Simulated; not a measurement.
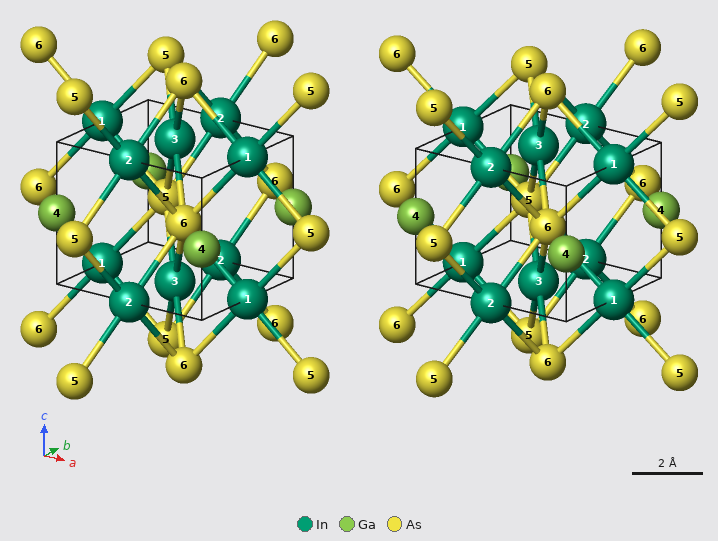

Two geometries of solid In₃GaAs₂ (a generated structure, set up in P6/mmm), drawn at one scale. One is the start of a relaxation, the other its converged end. The picture is a ball-and-stick view of the cell of the calculation, seen slightly off an axis.

All numbers below come from DFT PBE, scalar-relativistic, plane waves, PAW. Settings: plane-wave cutoff 420 eV; k-point mesh 6 × 6 × 10; occupations gaussian; smearing width 0.1 eV; no spin polarisation; cell and atoms relaxed; force threshold 0.01 eV/Å; at most 80 steps.

Which one is relaxed?

Answer. The left one is the relaxed one. The energy falls by 11.0 meV per atom in 4 accepted moves (5 points after the start). All forces vanish by symmetry, so only the cell relaxes. The pressure goes from −0.24 to −0.04 GPa. The SCF was repeated once at an unchanged geometry on a basis and grid sized afresh for the cell, which shifted the energy by 0.1 meV per atom at most. The atoms keep their places relative to the cell (all moves are under 0.005 Å). The drawn cell changes as follows: a = b 7.132 → 6.870 Å (−3.7 %), c 3.977 → 4.172 Å (+4.9 %); the volume changes by −2.7 %. Among the contacts that change: In1–As5 2.862 → 2.878 Å. Among the angles between lasting bonds that change: In1–As6–In1 88.0° → 92.9°, As5–In2–As5 88.0° → 92.9°, As5–In2–As6 92.0° → 87.1°. The space group stays P6/mmm (No. 191). Cost: 4.5 min on 1 thread of AMD EPYC (Zen 3), on a shared host, peak memory 0.65 GiB.
